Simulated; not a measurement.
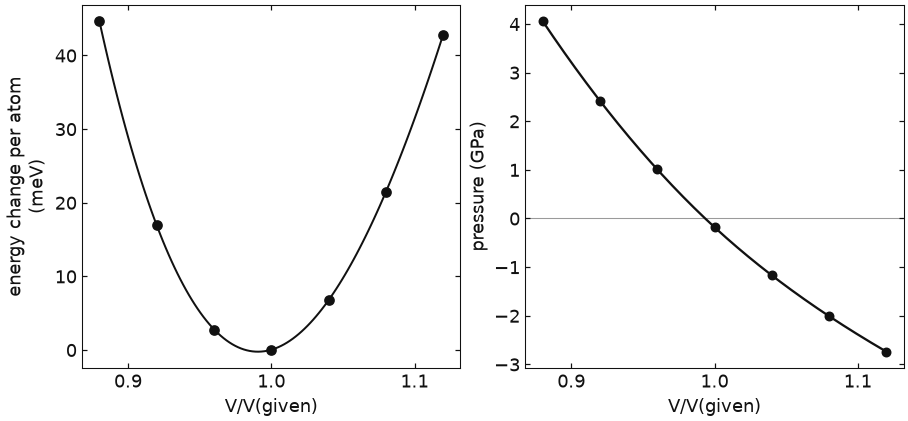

Computed with an electronic-structure code: plane-wave DFT, scalar-relativistic PAW made under PBE with cores redone for the functional, no dispersion; the given relaxed cell is scaled uniformly, energy at zero smearing counts from the unscaled cell, pressure at the given Fermi-Dirac smearing is positive in compression. Level: PBEsol, no spin polarisation.

| setting | value |
| --- | --- |
| wave cutoff | 420 eV |
| smearing width | 0.1 eV |
| k mesh | 12×12×12 |

Cell as given: a = 3.636 Å, b = 3.636 Å, c = 3.636 Å, α = 60.00°, β = 60.00°, γ = 60.00°; 1 atom.

Caption: Energy change per atom and pressure against V/V(given) for La, space group Fm-3m (No. 225).

V(given) is 34.00 Å³/atom.

A third-order Birch–Murnaghan fit gives V0 = 33.68 Å³/atom, B0 = 28.8 GPa and B′ = 3.4. The energy change per atom is 44.65 meV at V/V(given) 0.88 and 42.83 meV at 1.12; the lowest computed point is at V/V(given) 1.00 (0.00 meV), in a single well. The pressure falls from 4.06 GPa at V/V(given) 0.88 to −2.74 GPa at 1.12, and changes sign near 0.99.

Time and hardware: 7 timed runs behind this (PBEsol equation of state) took 0.72 to 1.3 s of wall time each (median 0.84 s), on 2 threads of Arm Neoverse V2. The hosts were shared with other jobs. The program was a development build.
